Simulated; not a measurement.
**Two runs on Si**

System: Si (P6/mmm, 3 atoms in the cell).
Method of run 1: DFT, LDA (PW92), plane waves (420 eV) with PAW, scalar-relativistic, no spin polarisation.

Text and figures count atoms from 1; the logs count them from 0 in places.

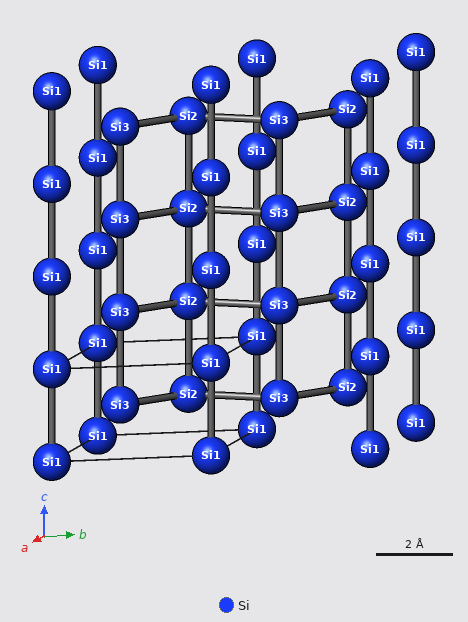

**Figure 1.** The input geometry (ball-and-stick view of the cell of the calculation, repeated 1 × 2 × 4, seen slightly off an axis; atoms are numbered from 1 in the order of the input). Near neighbours in the crystal (not all of them lie inside the picture): Si has 2 Si at 2.50 Å; Si has 5 Si at 2.50 to 2.52 Å.

The input, run 1:
```yaml
crystal:
  lattice:
    - [4.3583262304, 0.0, 0.0]
    - [-2.1791631152, 3.7744212335, 0.0]
    - [0.0, 0.0, 2.4996586381]
  atoms:
    - { symbol: Si, position: [1.0, 0.0, 0.0] }
    - { symbol: Si, position: [0.3333333333, 0.6666666667, 0.5] }
    - { symbol: Si, position: [0.6666666667, 0.3333333333, 0.5] }
hamiltonian:
  xc: lda
  pseudopotentials:
    kind: paw
    paw:
      Si: "pseudopotentials/Si.paw"
basis:
  ecutwfc: 420
  fft_grid_basis: typed
kpoints:
  mp_grid: { grid: [11, 11, 16], shift: [0, 0, 0] }
magnetization:
  spin_polarized: false
scf:
  occupations: { method: fermi_dirac, width: 0.1 }
output:
  stress: true
```

Hardware: 2 threads of an Arm (aarch64) CPU, shared host.

Output, shortened to warnings, some set-up lines, iterations and results (run 1):
```
Warning: [file] the record states the generating functional pbe (its physics header spells it `PBE`), which answers neither for hamiltonian.xc's functional nor for the lda family's — results may be inconsistent (PPs are generated against a specific XC)
Basis set: ecut = 420 eV, 819 PW (Γ)
Symmetry: 24 space group operations
k-points: 144 of 1936
Initial density: superposition of atomic densities (neutral atoms: chi_scale 0, normalization atom), corrected by the library's trained network
[...]
SCF iter   1: F=—  HF=-1824.701653 eV  |F-HF|=—  |Δ(HF+E_count)|=         —  Δρ=5.15e-3  dr2=9.94e-3  ethr=1.77e-3  ⟨swp⟩=5.2  Hψ=10168  notcnv=0
SCF iter   2: F=—  HF=-1824.699080 eV  |F-HF|=—  |Δ(HF+E_count)|=   2.57e-3  Δρ=3.07e-3  dr2=3.86e-3  ethr=8.28e-5  ⟨swp⟩=1.0  Hψ=2592  notcnv=0
SCF iter   3: F=—  HF=-1824.697463 eV  |F-HF|=—  |Δ(HF+E_count)|=   1.62e-3  Δρ=1.53e-4  dr2=5.47e-6  ethr=3.22e-5  ⟨swp⟩=2.2  Hψ=2357  notcnv=0
SCF iter   4: F=—  HF=-1824.697461 eV  |F-HF|=—  |Δ(HF+E_count)|=   1.44e-6  Δρ=1.66e-5  dr2=7.59e-8  ethr=4.56e-8  ⟨swp⟩=2.7  Hψ=2454  notcnv=0
SCF iter   5: F=-1824.697461 eV  HF=-1824.697461 eV  |F-HF|=1.92e-9  |Δ(HF+E_count)|=   8.76e-9  Δρ=2.44e-6  dr2=3.17e-9  ethr=6.33e-10  ⟨swp⟩=2.1  Hψ=2261  notcnv=0
SCF iter   6: F=-1824.697461 eV  HF=-1824.697461 eV  |F-HF|=6.09e-11  |Δ(HF+E_count)|=  8.29e-10  Δρ=4.38e-7  dr2=9.75e-11  ethr=2.64e-11  ⟨swp⟩=1.4  Hψ=4485  notcnv=0
SCF 1 converged in 6 iterations: F = -1824.697461 eV  dr2 = 9.75e-11
SCF converged after 6 iterations
Free energy (F): -1824.697461 eV
Harris-Foulkes:  -1824.697461 eV  (|F-HF|=6.09e-11)
Internal energy: -1824.653068 eV  (E = F + TS)
E sigma→0 (E₀):  -1824.675265 eV
Entropy (-TS):   -0.044393 eV (-14.798 meV/atom)
Fermi energy:    11.165391 eV
--- Per-component energies (eV) ---
  E_band       = 64.372722
  E_kinetic    = 127.768173
  E_local      = 7.881412  (includes V_loc(G=0)·N_el)
  E_nonlocal   = 80.253071
  E_hartree    = 1.433503
  E_xc         = -169.008793
  E_vxc        = -147.207718  (∫ρ·V_xc dr)
  E_paw        = -1456.874479  (= ΣΔE_a)
  E_vpaw       = -7.189243  (= ΣTr[D̂ρ^β])
  E_aug_tail   = 0.000019  (compensation charges beyond the density's cutoff)
  E_ewald      = -416.358966
  E_core_change = 0.252992  (= ΣΔE_core)
  E_smearing   = -0.044393  (= −TS)
  E_closure    = 0.000000  (closes the sum)
  Σ components = -1824.697461   (vs F -1824.697461, Δ=0.00e0)
--- Stress (GPa, compression-positive) ---
        4.435651       0.000000       0.000000
       -0.000000       4.435651       0.000000
        0.000000       0.000000       4.596193
  P = ⅓ Tr σ = 4.4892 GPa (44.892 kbar)
```

For run 2 the input was changed thus:
```diff
-    - [4.3583262304, 0.0, 0.0]
-    - [-2.1791631152, 3.7744212335, 0.0]
-    - [0.0, 0.0, 2.4996586381]
+    - [4.2969331762, 0.0, 0.0]
+    - [-2.1484665881, 3.7212532889, 0.0]
+    - [0.0, 0.0, 2.4644474882]
```

How does run 2 compare with run 1?

With the same functional and potentials, run 2 lies 25.6 meV per atom higher. The pressure goes from 4.49 to 10.07 GPa. The volume per atom goes from 13.71 to 13.14 Å³. The cell is scaled evenly with the atoms at fixed fractional positions, so −ΔP/Δ ln V estimates the bulk modulus midway between the two volumes: about 130 GPa. The number of SCF iterations is the same. The plane waves at Γ go from 819 to 747.

Output, shortened to warnings, some set-up lines, iterations and results (run 2):
```
Warning: [file] the record states the generating functional pbe (its physics header spells it `PBE`), which answers neither for hamiltonian.xc's functional nor for the lda family's — results may be inconsistent (PPs are generated against a specific XC)
Basis set: ecut = 420 eV, 747 PW (Γ)
Symmetry: 24 space group operations
k-points: 144 of 1936
Initial density: superposition of atomic densities (neutral atoms: chi_scale 0, normalization atom), corrected by the library's trained network
[...]
SCF iter   1: F=—  HF=-1824.624936 eV  |F-HF|=—  |Δ(HF+E_count)|=         —  Δρ=5.31e-3  dr2=1.05e-2  ethr=1.77e-3  ⟨swp⟩=5.2  Hψ=10204  notcnv=0
SCF iter   2: F=—  HF=-1824.622109 eV  |F-HF|=—  |Δ(HF+E_count)|=   2.83e-3  Δρ=3.05e-3  dr2=3.39e-3  ethr=8.78e-5  ⟨swp⟩=1.0  Hψ=2592  notcnv=0
SCF iter   3: F=—  HF=-1824.620729 eV  |F-HF|=—  |Δ(HF+E_count)|=   1.38e-3  Δρ=4.31e-4  dr2=2.08e-4  ethr=2.83e-5  ⟨swp⟩=2.0  Hψ=2337  notcnv=0
SCF iter   4: F=—  HF=-1824.620667 eV  |F-HF|=—  |Δ(HF+E_count)|=   6.22e-5  Δρ=1.06e-4  dr2=5.68e-6  ethr=1.74e-6  ⟨swp⟩=2.4  Hψ=2183  notcnv=0
SCF iter   5: F=—  HF=-1824.620663 eV  |F-HF|=—  |Δ(HF+E_count)|=   3.90e-6  Δρ=1.59e-5  dr2=1.65e-7  ethr=4.74e-8  ⟨swp⟩=2.5  Hψ=2385  notcnv=0
SCF iter   6: F=-1824.620663 eV  HF=-1824.620663 eV  |F-HF|=4.27e-11  |Δ(HF+E_count)|=   6.11e-8  Δρ=1.23e-6  dr2=5.77e-10  ethr=8.33e-10  ⟨swp⟩=4.0  Hψ=4727  notcnv=0
SCF 1 converged in 6 iterations: F = -1824.620663 eV  dr2 = 5.77e-10
SCF converged after 6 iterations
Free energy (F): -1824.620663 eV
Harris-Foulkes:  -1824.620663 eV  (|F-HF|=4.27e-11)
Internal energy: -1824.576384 eV  (E = F + TS)
E sigma→0 (E₀):  -1824.598523 eV
Entropy (-TS):   -0.044279 eV (-14.760 meV/atom)
Fermi energy:    11.775941 eV
--- Per-component energies (eV) ---
  E_band       = 69.903500
  E_kinetic    = 130.704168
  E_local      = 12.167354  (includes V_loc(G=0)·N_el)
  E_nonlocal   = 80.662309
  E_hartree    = 1.252596
  E_xc         = -170.194529
  E_vxc        = -148.732664  (∫ρ·V_xc dr)
  E_paw        = -1457.113539  (= ΣΔE_a)
  E_vpaw       = -7.402899  (= ΣTr[D̂ρ^β])
  E_aug_tail   = 0.000020  (compensation charges beyond the density's cutoff)
  E_ewald      = -422.307755
  E_core_change = 0.252992  (= ΣΔE_core)
  E_smearing   = -0.044279  (= −TS)
  E_closure    = -0.000000  (closes the sum)
  Σ components = -1824.620663   (vs F -1824.620663, Δ=0.00e0)
--- Stress (GPa, compression-positive) ---
        9.680018       0.000000       0.000000
        0.000000       9.680018       0.000000
        0.000000       0.000000      10.843963
  P = ⅓ Tr σ = 10.0680 GPa (100.680 kbar)
```

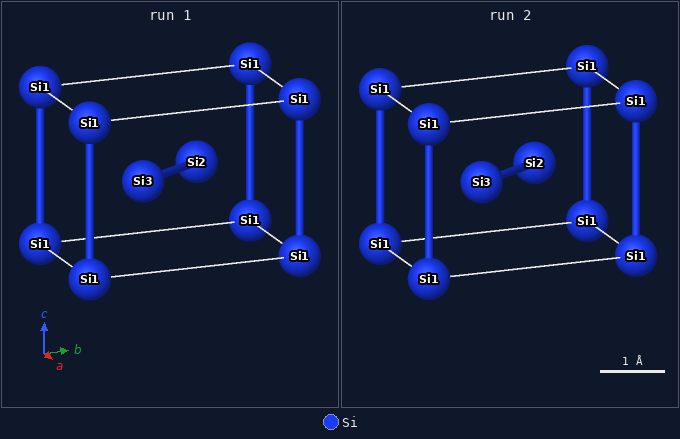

**Figure 2.** The two input geometries at one scale (ball-and-stick view of the cell of the calculation, seen slightly off an axis). No atom moves by more than 0.005 Å relative to the cell. The volume changes by −4.2 %, with a = b 4.358 → 4.297 Å (−1.4 %), c 2.500 → 2.464 Å (−1.4 %). Among the contacts that change: Si2–Si3 2.516 → 2.481 Å, Si1–Si1 2.500 → 2.464 Å.

The two runs side by side:

```csv
quantity,run 1,run 2
outcome,converged,converged
free energy per atom (eV),−608.2325,−608.2069
"energy per atom, smearing taken to zero (eV)",−608.2251,−608.1995
pressure (GPa),4.49,10.07
volume per atom (Å³),13.71,13.14
SCF iterations,6,6
irreducible k-points,144,144
plane waves at Γ,819,747
wall time (shared host),2.2 s,2 s
```

For both runs: Warnings: the PAW datasets were made with another functional. For run 2: The cell is under a pressure of 10.1 GPa at this level, so it is not at its volume of zero pressure.
